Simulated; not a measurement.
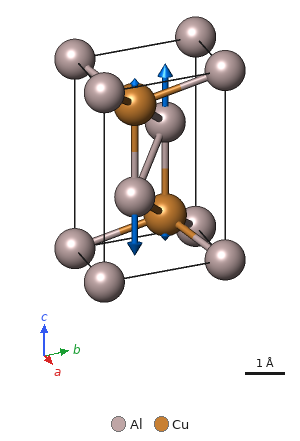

Phonons of crystalline Al3Cu2 (a generated structure), space group P-3m1 (No. 164), at the zone centre. The optical levels lie at 116 (×2), 146, 173, 190 (×2), 258 (×2), 305 (×2), 308, 339 cm⁻¹. One mode is drawn. Displacements are drawn as blue arrows; their common scale and sign are arbitrary. The picture is a ball-and-stick view of the cell of the calculation, seen slightly off an axis.

Method: DFT PBE, scalar-relativistic, plane waves, PAW. Settings: plane-wave cutoff 420 eV; k-point mesh 12 × 12 × 8; occupations fermi dirac; smearing width 0.15 eV; no spin polarisation.

The frequencies depend somewhat on the k-mesh and the smearing.

To which level does it belong?

Answer. The level at 339 cm⁻¹. This is the A₁g mode, the highest optical level, Raman-active by symmetry. The Al (1a) atoms stay at rest; all motion is along c; atoms of one kind move against one another, with no net shift of any sublattice; the kinetic energy is shared as Al 90 %, Cu 10 %.

Run time: the PBE phonon run behind this took 18 min on one thread of Arm Neoverse V2, with a peak memory of 1.7 GiB. Command: `dft run input.yaml --threads 1 --pin off --max-ram 2560MiB --backend cpu --events-out ev --progress --plain --runs-dir out`. The host was shared, so the time is rough. The program was a development build.
